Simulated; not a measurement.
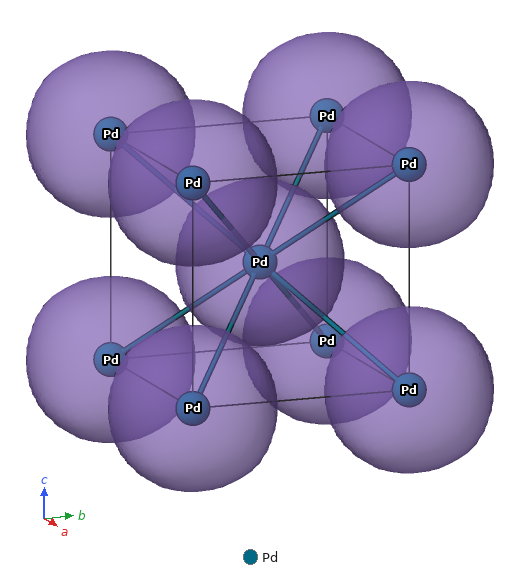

The picture shows: Pd. Isosurface of the valence electron density at 0.4 e/Å³ (purple), seen slightly off an axis. Sticks mark near contacts.

Space group Im-3m; set up as Pd, bcc; a generated structure, not necessarily the stable one; changed on purpose from its base cell (volume × 0.96); computed pressure about 7 GPa in this cell.

Theory: DFT, revPBE, plane waves (420 eV) with PAW, scalar-relativistic.

How is the density connected at this value?

Answer. At this value the density breaks into separate islands; it holds about 90 % of the electrons treated as valence (semicore included). It bridges none of the near contacts. It is pinched off along the shortest Pd–Pd (2.70 Å) contacts. On the grid the lowest density along these lines, outside the cores, is 0.32 e/Å³ (Pd–Pd, 2.70 Å).

Does the calculation make it a metal, or give it a gap?

Answer. It has no gap at the Fermi level in this calculation.

Cost: the revPBE equation of state behind this took 0.64 s (wall time) on 2 threads of Intel Xeon 6975P-C (Granite Rapids). The host was shared with other jobs. The program was a development build.
